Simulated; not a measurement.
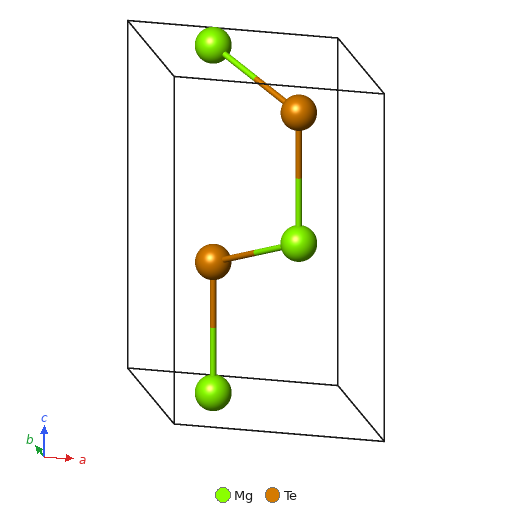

System: MgTe, space group P6_3mc (No. 186) (cell built by us, not taken from a database). The picture shows the cell.

Input of the run:
```
crystal:
  lattice:
    - [4.6234120023, 0.0, 0.0]
    - [-2.3117060012, 4.0039922462, 0.0]
    - [0.0, 0.0, 7.5296401521]
  atoms:
    - { symbol: Mg, position: [0.3333333333, 0.6666666667, -0.0006080519] }
    - { symbol: Mg, position: [0.6666666667, 0.3333333333, 0.4993919481] }
    - { symbol: Te, position: [0.3333333333, 0.6666666667, 0.3756080519] }
    - { symbol: Te, position: [0.6666666667, 0.3333333333, 0.8756080519] }
kpoints:
  mp_grid: { grid: [6, 6, 4] }
hamiltonian:
  xc: r2scan
scf:
  occupations: { method: fixed }
dielectric: {}
```

Run as:
```bash
dft run input.yaml --threads 2 --pin off --max-ram 29491MiB --backend cpu --events-out ev --progress --plain --runs-dir out
```

Method: Born effective charges by linear response at the zone centre, in units of the proton charge, Cartesian axes of the given cell; DFT, r2SCAN, plane waves, PAW. Level: r2SCAN, no spin polarisation.

periodic directions 3; potentials PAW; wave cutoff 500 eV; k mesh 6×6×4.

Predict the mean Born effective charge of each atom. The cases: Mg 1; Mg 2; Te 1; Te 2.

All are equal in size, 1.95 e, and the charges add up to 0.00 e. The diagonal components of each atom differ by at most 0.08 e.

```csv
atom,mean Born effective charge (e),Born charge xx (e),Born charge zz (e)
Mg 1,1.95,1.921,2.001
Mg 2,1.95,1.921,2.001
Te 1,-1.95,-1.921,-2.001
Te 2,-1.95,-1.921,-2.001
```

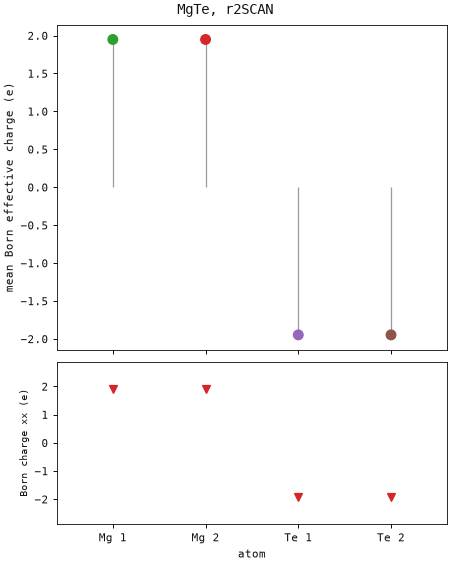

The run behind this (4 atoms in its input) needed 3.5 min (wall time) on 2 threads of AMD EPYC 7R13 (Zen 3), with a peak memory of 2.3 GiB. The host was shared, so the time is rough. The program was a development build.
